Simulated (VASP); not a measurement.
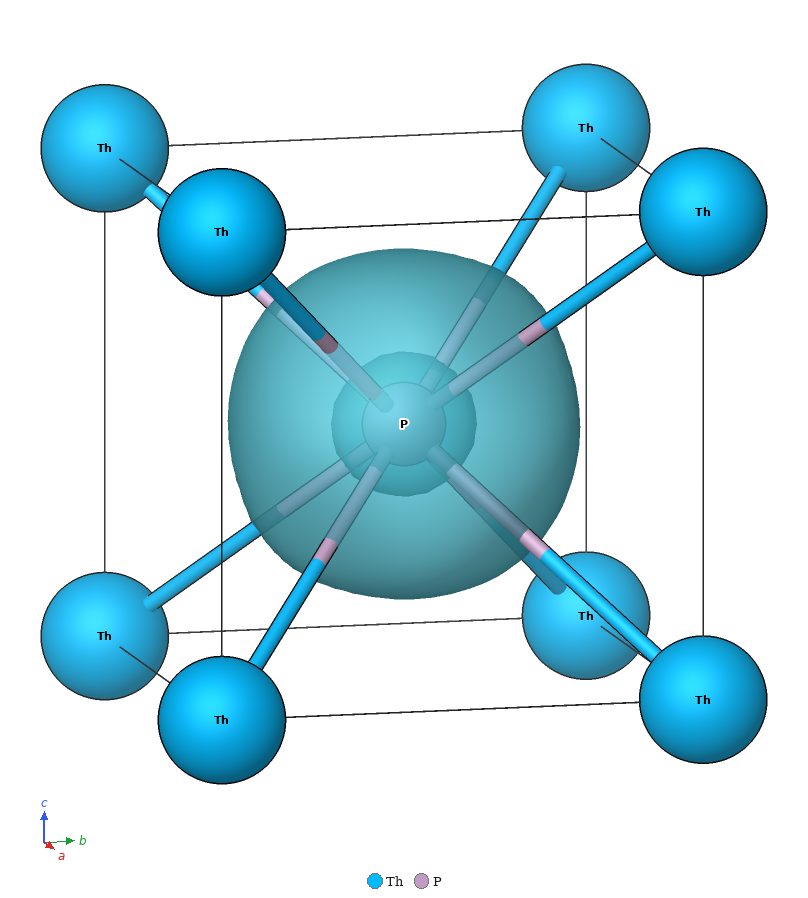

Figure. ThP. Isosurface of the ELF at 0.65 (cyan), seen slightly off an axis. Core shells and regions of very low density are left out. Sticks mark near contacts.

Space group Pm-3m; a generated structure, not necessarily the stable one; built by placing these elements on a known structure type; changed on purpose from its base cell (volume × 1.040); computed pressure about −4 GPa in this cell.

These are results of Kohn-Sham DFT of a periodic cell, r2SCAN, VASP PAW PBE potentials, recommended (VASP 6.6.1), not measurements.

In a PAW calculation such maps are meaningful between the atoms, not at the nuclei.

```yaml
crystal:
  lattice:
    - [3.60452, 0.00000, 0.00000]
    - [0.00000, 3.60452, 0.00000]
    - [0.00000, 0.00000, 3.60452]
  atoms:
    - { symbol: Th, position: [0.00000, 0.00000, 0.00000] }
    - { symbol: P, position: [0.50000, 0.50000, 0.50000] }
```

### What do the ELF domains correspond to?

The surface consists of one region wrapped around P (its valence shell), counted in one cell of 2 atoms. Regions shared between cells count once.

Values along the shortest contacts:
Th–P (3.12 Å): the ELF peaks at about 0.85 in the valence shell of P, 0.9 Å from its nucleus, and drops to about 0.20 between the two atoms.

The r2SCAN single point behind this (2 atoms in its input) took 2.3 min on one MPI rank of Intel Xeon Platinum 8488C (Sapphire Rapids). The command was `mpirun -np 1 vasp_std > vasp.out`. The host was shared with other jobs, which can slow a run.
